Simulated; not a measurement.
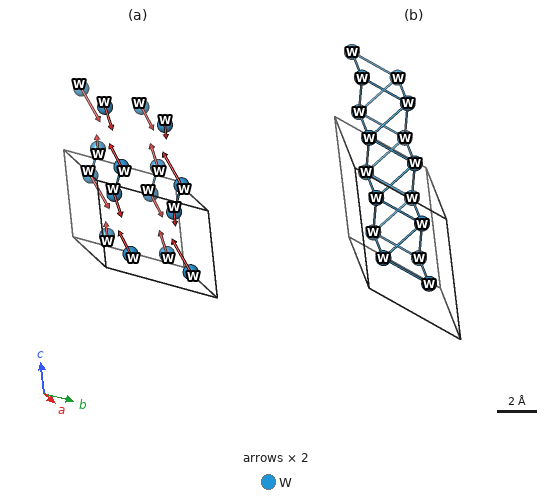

The structure of solid W (built on the O_12 type) (coarse preliminary run) before (left) and after (right) a relaxation, at one scale. The red arrows give the displacements (the part carried along by the change of the cell is left out), magnified 2 times.

The picture is a ball-and-stick view of the cell of the calculation, repeated 1 × 1 × 2 with one cell outlined, seen slightly off an axis.

Case: O type (C2/m, No. 12).

Computed with DFT PBE, scalar-relativistic, plane waves, PAW. (plane-wave cutoff 420 eV; k-point mesh 4 × 4 × 4; occupations gaussian; smearing width 0.1 eV; no spin polarisation; cell and atoms relaxed; force threshold 0.04 eV/Å; at most 70 steps)

Describe what moved and what it gained.

The largest moves relative to the cell, 1.08 Å, are those of W atoms. The drawn cell changes as follows: a = b 6.044 → 5.516 Å (−8.7 %), c 4.596 → 6.370 Å (+38.6 %), α 111.2° → 125.3°, β 111.2° → 125.3°; the volume changes by −9.0 %. Near-neighbour distances that change, for instance: W–W 5.904 → 3.185 Å, W–W 3.155 → 5.282 Å, W–W 5.136 → 3.185 Å, W–W 1.483 → 3.185 Å. New near contacts form: W–W (3.59 → 2.76 Å). Near contacts open: W–W (1.48 → 3.18 Å), W–W (1.49 → 3.18 Å). Among the angles between lasting bonds that change: W–W–W 84.3° → 70.5°, W–W–W 96.1° → 109.5°. The space group (tolerance 0.01 Å) goes from C2/m (No. 12) to Im-3m (No. 229). After 15 accepted moves (17 points after the start) the energy has fallen by 15123 meV per atom. The largest force component goes from 140 to 0.0021 eV/Å. Pressure: 319.89 GPa at the start and 0.05 GPa at the end. At 2 points the geometry stayed and the basis and grid were re-selected for the new cell (energy shift of 68.1 meV per atom at most each time). The run took roughly 2.2 core-minutes on a shared host.
